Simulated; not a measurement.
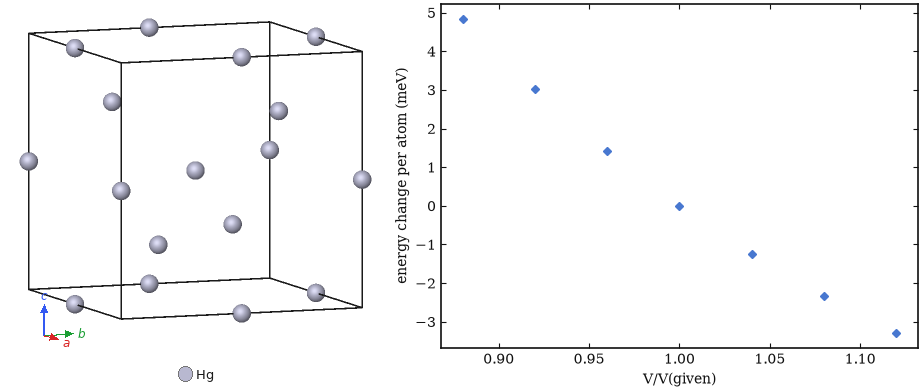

The plot gives the computed energy change per atom against V/V(given) for Hg, space group Fd-3m (No. 227). The conventional cell is drawn beside the plot.

The given structure:
```
Hg
1.0
     0.00000    5.18797    5.18797
     5.18797    0.00000    5.18797
     5.18797    5.18797    0.00000
Hg
2
Direct
  0.12500 0.12500 0.12500
  0.87500 0.87500 0.87500
```

Method: plane-wave DFT, scalar-relativistic PAW made under PBE with cores redone for the functional, no dispersion; the given relaxed cell is scaled uniformly, energy at zero smearing counts from the unscaled cell, pressure at the given Fermi-Dirac smearing is positive in compression. Level: revPBE, no spin polarisation.

- wave cutoff: 420 eV
- smearing width: 0.1 eV
- k mesh: 6×6×6

V(given) is 139.63 Å³/atom.

From this curve and the settings, what does the calculation give for the pressure at the same points?

The pressure falls from 0.06 GPa at V/V(given) 0.88 to 0.03 GPa at 1.12.

```json
{"V/V(given)": "0.88", "pressure (GPa)": "0.06"}
{"V/V(given)": "0.92", "pressure (GPa)": "0.05"}
{"V/V(given)": "0.96", "pressure (GPa)": "0.04"}
{"V/V(given)": "1.00", "pressure (GPa)": "0.04"}
{"V/V(given)": "1.04", "pressure (GPa)": "0.03"}
{"V/V(given)": "1.08", "pressure (GPa)": "0.03"}
{"V/V(given)": "1.12", "pressure (GPa)": "0.03"}
```

Limits of the calculation: the volumes run don't bracket the minimum of the energy, so any equilibrium value is extrapolated.

Cost: 7 timed runs behind this (revPBE equation of state; inputs of 2 atoms) took 2 to 4.3 s of wall time each (median 2.6 s), on 2 threads (processor not recorded). The program was a development build.
